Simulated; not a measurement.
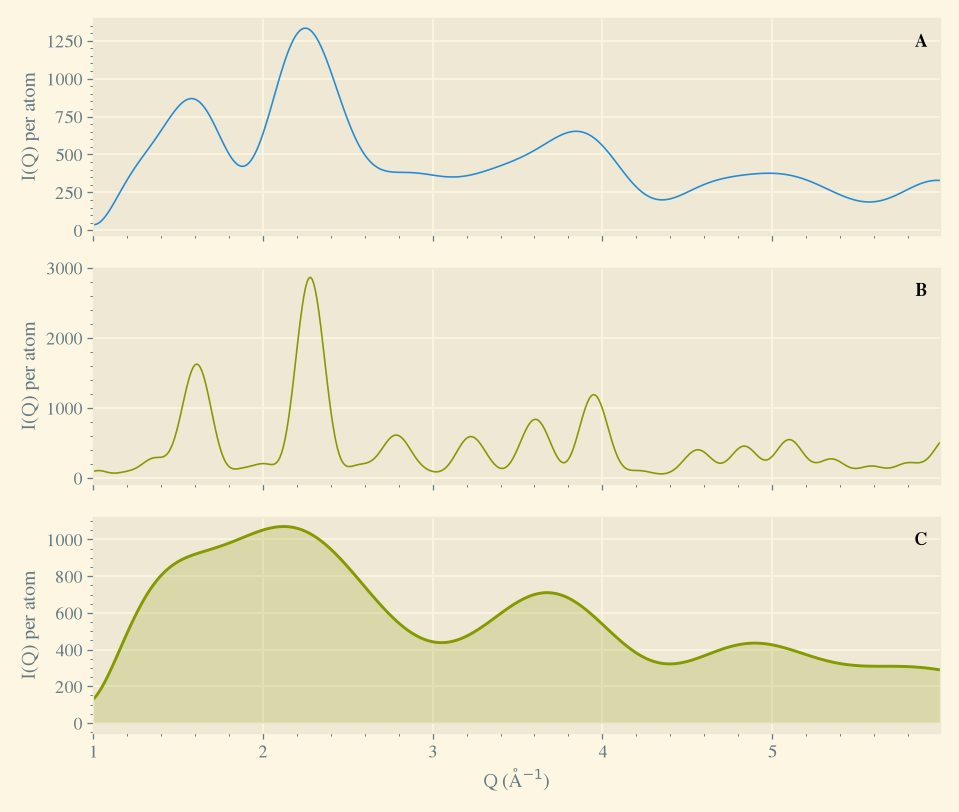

X-ray scattering of spheres cut from the crystal structure of Rb2S (Fm-3m, a = 7.785 Å, b = 7.785 Å, c = 7.785 Å, α = 90.00°, β = 90.00°, γ = 90.00°), calculated atom by atom with the Debye equation (B = 0.5 Å², no relaxation of the surface). Basis of the simulation: coordinates from a relaxation with DFT r2SCAN, scalar-relativistic, plane waves, PAW; the starting structure was generated, so it need not be a known form of this composition.

Q: The spheres are 10, 14 and 36 Å across. Which curve is which?

A: curve A: 14 Å (45 atoms); curve B: 36 Å (633 atoms); curve C: 10 Å (9 atoms). Peak widths go roughly as 2π/D, so the largest sphere has the sharpest peaks.

Q: Index the main peaks of the largest sphere.

A: Q ≈ 1.61 Å⁻¹: 200; Q ≈ 2.28 Å⁻¹: 220; Q ≈ 2.78 Å⁻¹: 222; Q ≈ 3.23 Å⁻¹: 400; Q ≈ 3.61 Å⁻¹: 420; Q ≈ 3.95 Å⁻¹: 422.

The r2SCAN elastic-constant run behind this (3 atoms in its input) needed 2.2 min of wall time on one thread of Intel Xeon Platinum 8259CL (Skylake/Cascade Lake), with a peak memory of 0.98 GiB. The host was shared, so the time is rough. The program was a development build.
